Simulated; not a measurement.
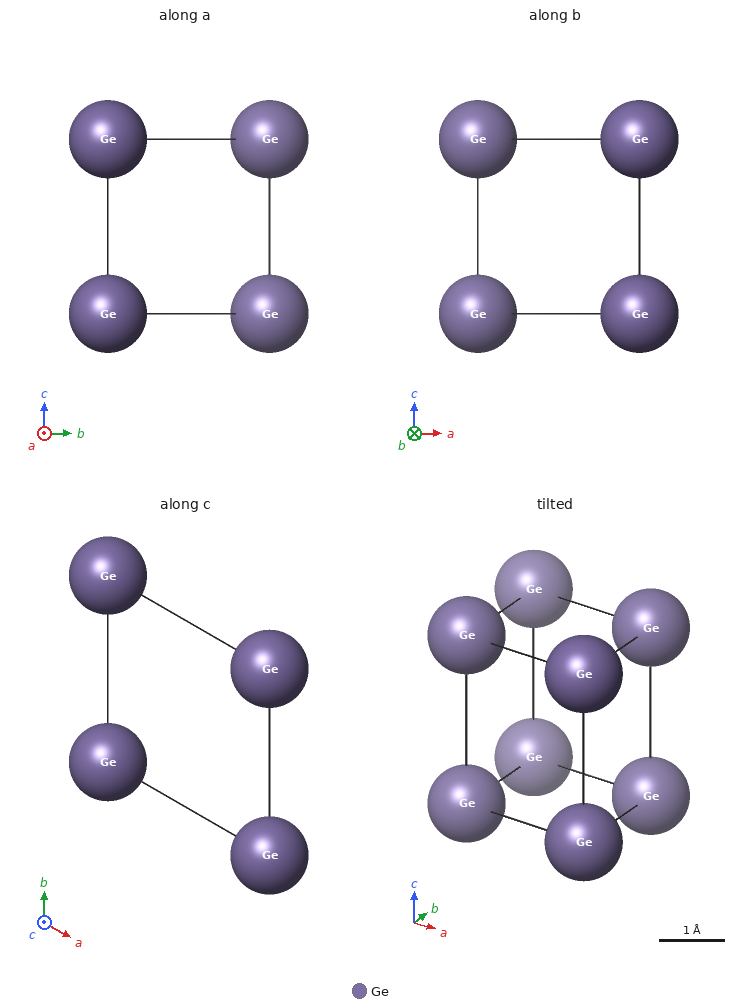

Structure drawing (spheres-only), viewed along the a axis, along the b axis, along the c axis and slightly off an axis. The wireframe shows the conventional unit cell.

Lattice parameters: a = 2.8789 Å, b = 2.8789 Å, c = 2.6934 Å, α = 90.000°, β = 90.000°, γ = 120.000°.

> Write the structure as a CIF with its space group and independent sites.

```cif
data_structure
_symmetry_space_group_name_H-M 'P 6/m m m'
_symmetry_Int_Tables_number 191
_cell_length_a 2.8789
_cell_length_b 2.8789
_cell_length_c 2.6934
_cell_angle_alpha 90.000
_cell_angle_beta 90.000
_cell_angle_gamma 120.000
_cell_volume 19.33
loop_
_atom_site_label
_atom_site_type_symbol
_atom_site_symmetry_multiplicity
_atom_site_Wyckoff_symbol
_atom_site_fract_x
_atom_site_fract_y
_atom_site_fract_z
_atom_site_occupancy
Ge1 Ge 1 a 0.0000 0.0000 0.0000 1
```

The starting point was a random cell made by a generator, so it need not be a real form of the element. Earlier steps of the study, as a rule a relaxation of our own, may have changed the cell and positions, so they can lie some per cent off the listed ones. It went into a calculation with the program.

Cost: the PBE single point behind this took 41 s of wall time on one thread of Intel Xeon at 2.5 GHz (Skylake/Cascade Lake), with a peak memory of 0.48 GiB. Command: `dft run input.yaml --threads 1 --pin off --max-ram 2560MiB --backend cpu --events-out ev --progress --plain --runs-dir out`. The host was shared, so the time is rough. The program was a development build.
